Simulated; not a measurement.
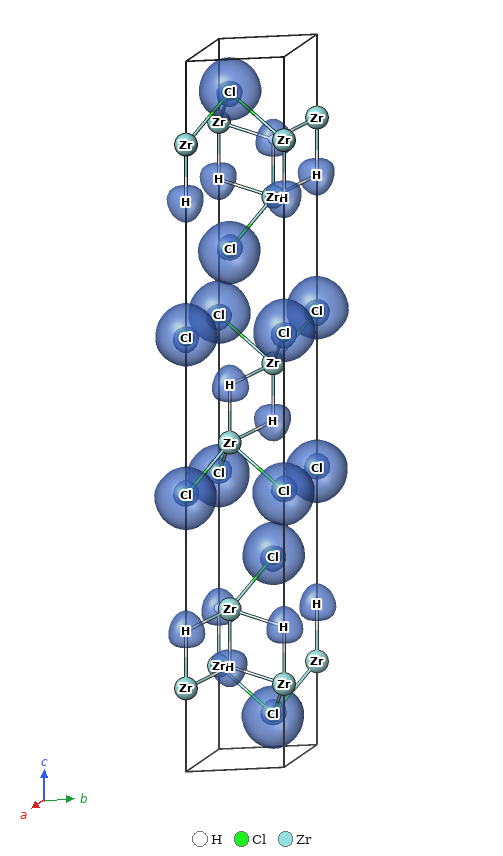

*ZrHCl. Isosurface of the electron localisation function at 0.75 (blue), seen slightly off an axis. Core shells are left out. Sticks mark near contacts.*

Space group R-3m; built by placing these elements on a known structure type; not relaxed (largest force 0.6 eV/Å); computed pressure about 3 GPa in this cell.

Method: DFT, PAW plane waves, PBE.

In a PAW calculation such maps are meaningful between the atoms, not at the nuclei.

```
H Cl Zr
1.0
     3.51738    0.00000    0.00000
    -1.75869    3.04614    0.00000
     0.00000    0.00000   25.81264
H Cl Zr
6 6 6
Direct
  0.00000 0.00000 0.19800
  0.66667 0.33333 0.53133
  0.33333 0.66667 0.86467
  0.00000 0.00000 0.80200
  0.66667 0.33333 0.13533
  0.33333 0.66667 0.46867
  0.00000 0.00000 0.38930
  0.33333 0.66667 0.05597
  0.66667 0.33333 0.72263
  0.00000 0.00000 0.61070
  0.33333 0.66667 0.27737
  0.66667 0.33333 0.94403
  0.00000 0.00000 0.11723
  0.66667 0.33333 0.45056
  0.33333 0.66667 0.78390
  0.00000 0.00000 0.88277
  0.66667 0.33333 0.21610
  0.33333 0.66667 0.54944
```

Where are the electrons localised?

The ELF exceeds this value in six regions around hydrogen nuclei and six regions wrapped around Cl (the valence shell of each), counted in one cell of 18 atoms. Regions shared between cells count once. Along the contacts the grid gives the following. Zr–H (2.08 Å): the ELF climbs to about 1 towards the hydrogen. Zr–Cl (2.57 Å): the ELF peaks at about 0.85 in the valence shell of Cl, 0.7 Å from its nucleus, and is about 0.20 at the midpoint: no shared electron pair shows on this line.

How much charge does the calculation move between the atoms?

Electrons move from Zr towards H and Cl. Bader charges: H −0.77, Cl −0.73 and Zr +1.50 e.

The run behind this (6 atoms in its input) took 53 s on one thread (processor not recorded). The program was a development build.
